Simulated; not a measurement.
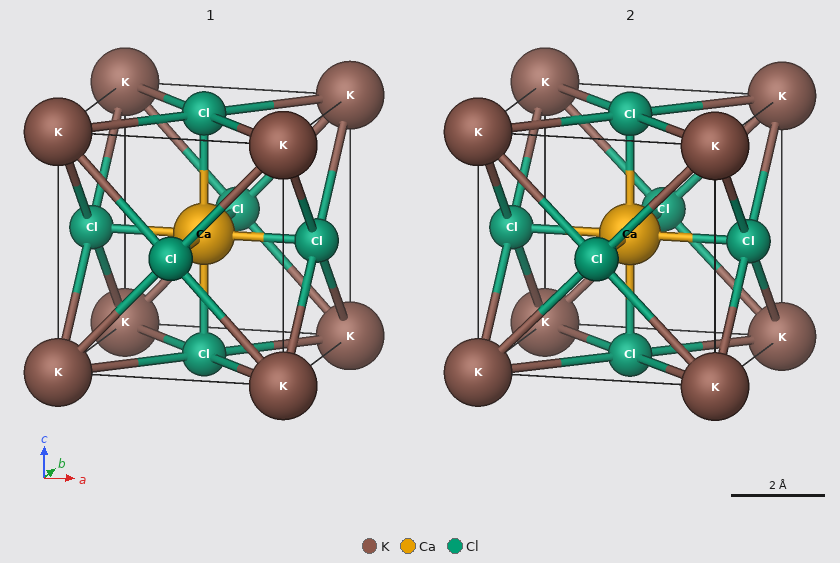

Two geometries of crystalline KCaCl3 (built on the cubic perovskite type) at its r2SCAN-relaxed geometry: one is the relaxed structure, the other was perturbed away from it. The picture is a ball-and-stick view of the cell of the calculation, seen slightly off an axis.

Computed with DFT, r2SCAN, plane waves, PAW. Settings: plane-wave cutoff 500 eV; k-point mesh 6 × 6 × 6; occupations fixed; no spin polarisation.

**Which is the distorted one, and what does the distortion cost?**

Structure 1 is the perturbed one. The cell is strained by −5.0 % along a and none across it (volume −5.0 %). The atoms were relaxed with r2SCAN under that strain, and this is a single point on that geometry. The energy rises by 18.4 meV per atom. Pressure: 0.0 GPa before, 1.8 GPa after. The principal stresses (compression positive) are 4.2 GPa along a and 0.5 GPa across it. All forces vanish by symmetry. Near-neighbour distances before and after: Ca–Cl 2.675 → 2.541 to 2.675 Å, Cl–K 3.783 → 3.689 to 3.783 Å. The space group (tolerance 0.01 Å) goes from Pm-3m (No. 221) to P4/mmm (No. 123).

Timing: of two timed runs behind this (r2SCAN single point; inputs of 5 atoms), the shorter took 4.1 s of wall time and the longer 7.7 s, on 4 threads of Arm Neoverse V1. Launch command: `dft run input.yaml --threads 4 --pin off --max-ram 4608MiB --backend cpu --events-out ev --progress --plain --runs-dir out`. The hosts were shared, and the program was a development build.
